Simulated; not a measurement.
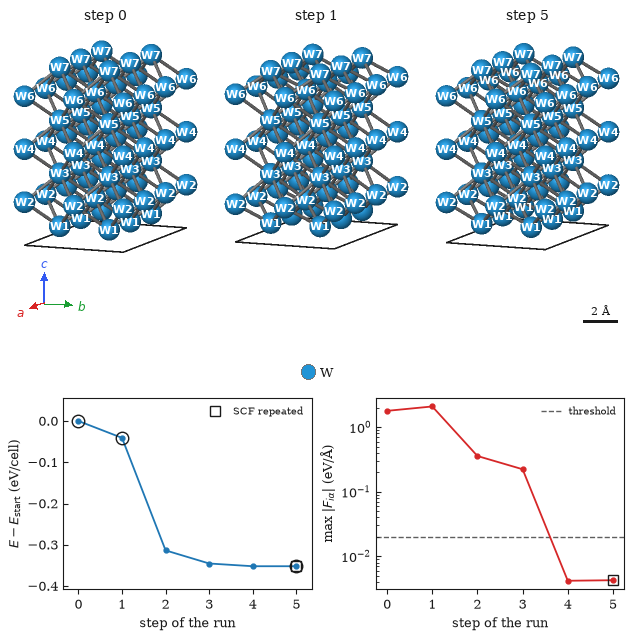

Frames of a relaxation of a slab of composition W (cut from the Im-3m phase), marked on the history of the run. A ball-and-stick model of the 3 × 2 repeat of the cell, outlined in the plane, without the vacuum, seen slightly off an axis.

The slab is the (1 0 0) face of W.

These are results of DFT PBE, scalar-relativistic, plane waves, PAW, not measurements.

Input file:
```yaml
crystal:
  lattice:
    - [3.1835485389, 0.0, 0.0]
    - [0.0, 3.1835485389, 0.0]
    - [0.0, 0.0, 24.5506456167]
  atoms:
    - { symbol: W, position: [0.5, 0.5, 0.3054909479] }
    - { symbol: W, position: [0.0, 0.0, 0.3703272986] }
    - { symbol: W, position: [0.5, 0.5, 0.4351636493] }
    - { symbol: W, position: [0.0, 0.0, 0.5] }
    - { symbol: W, position: [0.5, 0.5, 0.5648363507] }
    - { symbol: W, position: [0.0, 0.0, 0.6296727014] }
    - { symbol: W, position: [0.5, 0.5, 0.6945090521] }
basis:
  ecutwfc: 420
kpoints:
  mp_grid: { grid: [11, 11, 1] }
hamiltonian:
  xc: pbe
scf:
  occupations: { method: gaussian, width: 0.1 }
output:
  forces: true
  eigenvalues: true
relax:
  adjacent_minimum: "off"
  f_tol: 0.02
  max_steps: 60
efield:
  axis: 3
  dipole_correction: true
  ramp_width: 0.04
```

Run as
```bash
dft run input.yaml --threads 2 --pin off --max-ram 5120MiB --backend cpu --events-out ev --progress --plain --runs-dir out
```

> Describe the path.

The largest moves relative to the structure's centre, 0.16 Å, are those of W1 and W7. W7 goes along the normal (−c). The cell doesn't change. Among the contacts that change: W1–W3 3.184 → 3.041 Å, W1–W2 2.757 → 2.659 Å, W3–W5 3.184 → 3.154 Å, W2–W3 2.757 → 2.777 Å. Bond angles that change, for instance: W2–W1–W2 109.5° → 115.7°, W2–W1–W2 70.5° → 73.6°. The energy falls by 0.352 eV per cell of the calculation in 4 accepted moves (5 points after the start). The largest force component goes from 1.8 to 0.0043 eV/Å. 1 step only repeated the SCF at the same geometry. From step 0 to 1: W atoms move most (0.20 Å), energy −40.9 meV per cell of the calculation. From step 1 to 5: W atoms move most (0.10 Å), energy −0.311 eV per cell of the calculation.

Cost: a run of the PBE relaxation behind this (7 atoms in its input) took 1.7 min (wall time) on 2 threads of Arm Neoverse V1, with a peak memory of 0.6 GiB. The host was shared, so the time is rough. The program was a development build.
